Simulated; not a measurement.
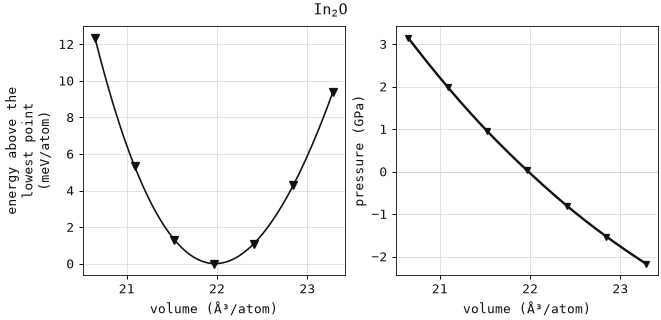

Energy above the lowest point and pressure against volume for In₂O, space group Fm-3m (No. 225) (one of a set of cubic test structures, which need not be the stable phase).

A third-order Birch–Murnaghan fit gives V0 = 21.98 Å³/atom, B0 = 43.4 GPa and B′ = 4.9. The energy above the lowest point is 12.4 meV/atom at volume 20.65 Å³/atom and 9.4 meV/atom at 23.28 Å³/atom; the lowest computed point is at volume 21.97 Å³/atom (0.0 meV/atom), in a single well. The pressure falls from 3.155 GPa at volume 20.65 Å³/atom to −2.168 GPa at 23.28 Å³/atom, and changes sign near 21.98 Å³/atom.

Calculation (development build): equation of state of a cubic crystal from periodic Kohn-Sham density functional theory without spin, third-order Birch-Murnaghan fit to the free energies; pressure corrected for the finite basis. Level: PBE.

structure type antifluorite; atoms in cell 3; space group number 225; lattice centring face-centred primitive; k mesh 15×15×15; occupation method Fermi–Dirac; occupation width 0.06123 eV; wave cutoff 930 eV; datasets hand-made PAW; density tolerance 1e−09 eV; bands 28; density cutoff ratio 5; search for lower states default.

Note: cubic model structure, not the ambient form.
